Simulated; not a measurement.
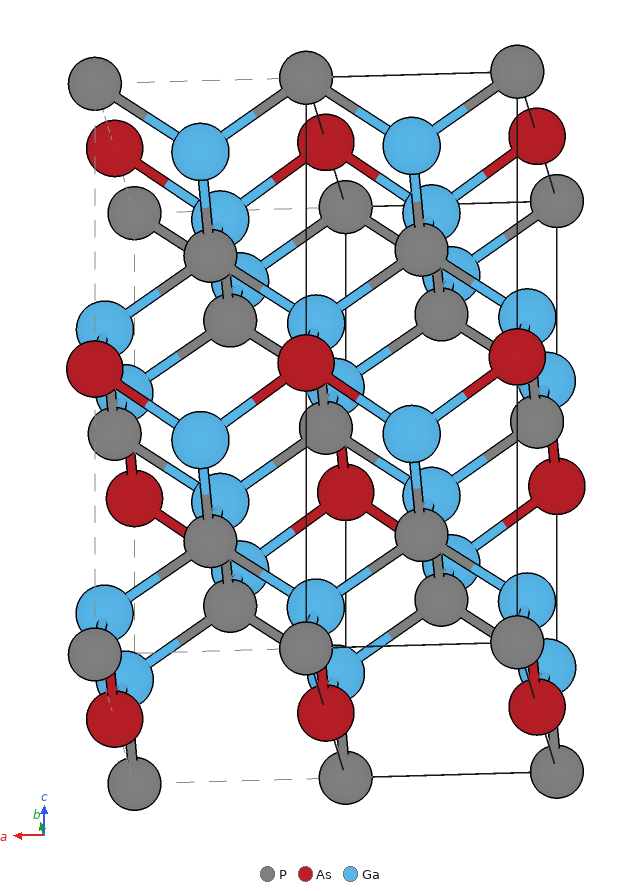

This ball-and-stick model is shown from a general direction. The structure is repeated 2×1×1 times; solid lines mark one conventional unit cell.

Ga4AsP3, space group Amm2 (No. 38), a = 3.89 Å, b = 7.79 Å, c = 11.00 Å, α = 90.00°, β = 90.00°, γ = 90.00°.

Results below were computed with difference of finished runs, DFT, PBE0, plane waves, PAW; the settings were a kinetic-energy cutoff of 420 eV.

Question: Does it come out as a metal, or with a gap?

Answer: A semiconductor at this level, with a gap of 2.71 eV.

The structure was taken from a structure type filled with these elements by a generator (whether the compound takes this form wasn't checked). Earlier steps of the study, as a rule a relaxation of our own, may have changed the cell and positions, so they can lie some per cent off the listed ones. A calculation with the program used it as input.
